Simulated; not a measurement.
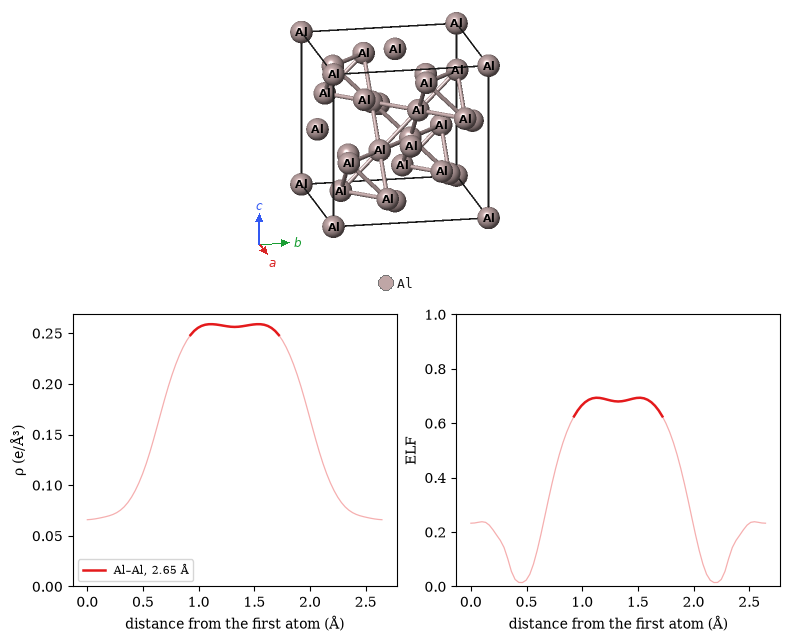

Figure 1: Al. Valence charge density (pseudo) and electron localisation function along straight lines between neighbouring atoms. Thin, pale parts lie inside the atomic spheres. The structure is drawn too.

Space group Fd-3m; a structure generated by program, which may or may not match a known phase.

Computed with DFT PBE, scalar-relativistic, plane waves, PAW.

In a PAW calculation such maps are meaningful between the atoms, not at the nuclei.

What can be read from the curves?

Answer. Al–Al (2.65 Å): the density is about 0.26 e/Å³ at the midpoint; the ELF peaks at about 0.70 between the atoms.

Timing: the PBE cell relaxation behind this (6 atoms in its input) needed 52 s on one thread of AMD EPYC 7R43 (Zen 3), with a peak memory of 0.56 GiB. The host was shared, so the time is rough. The program was a development build.
